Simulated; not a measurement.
System: EuN, space group Fm-3m (No. 225) (cell built by us, not taken from a database).

Structure:
```
CELL_PARAMETERS angstrom
0.00000 2.51577 2.51577
2.51577 0.00000 2.51577
2.51577 2.51577 0.00000
ATOMIC_POSITIONS crystal
Eu 0.50000 0.50000 0.50000
N 0.00000 0.00000 0.00000
```

Computed with an electronic-structure code: plane-wave density functional theory, PAW datasets, Gaussian smearing 0.05 eV: several starts of the open shells under a Hubbard U at the geometry and magnetic order given; energies are counted from the lowest state found. Level: PBE+U, collinear spin. Hubbard U_eff: Eu 6 eV.

```
            setting   value
            PAW set  soft_2
        wave cutoff  420 eV
k mesh of first row   6×6×6
```

Key: 1 = carried from the relaxation (signs u) 6.6 μB; 2 = from atoms, symmetry kept, no search for lower states (signs u) 6.6 μB; 3 = from atoms, default search (signs u) 6.6 μB; 4 = from atoms, wider search (signs u) 6.6 μB.

What does the calculation give for the energy relative to the first start of each start?

Among these starts the lowest are no. 1, no. 3 and no. 4, which are equal within what the calculation resolves; no. 2 is 186 meV/atom higher.

| start | energy relative to the first start (meV/atom) | largest moment (μB) | pressure (GPa) |
| --- | --- | --- | --- |
| no. 1 | 0 | 5.961 | 0.15 |
| no. 2 | 186 | 6.422 | 8.87 |
| no. 3 | 0 | 5.961 | 0.15 |
| no. 4 | 0 | 5.961 | 0.15 |

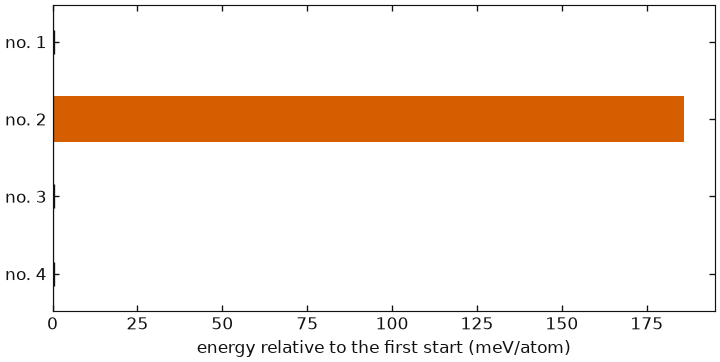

Time and hardware: 4 of the runs behind this (PBE+U single point; inputs of 2 atoms) took 2.9 to 25 s of wall time each, on 2 threads of Arm Neoverse V1. Launch command: `dft run input.yaml --threads 2 --pin off --max-ram 2662MiB --backend cpu --events-out ev --progress --plain --runs-dir out`. The hosts were shared, and the program was a development build.
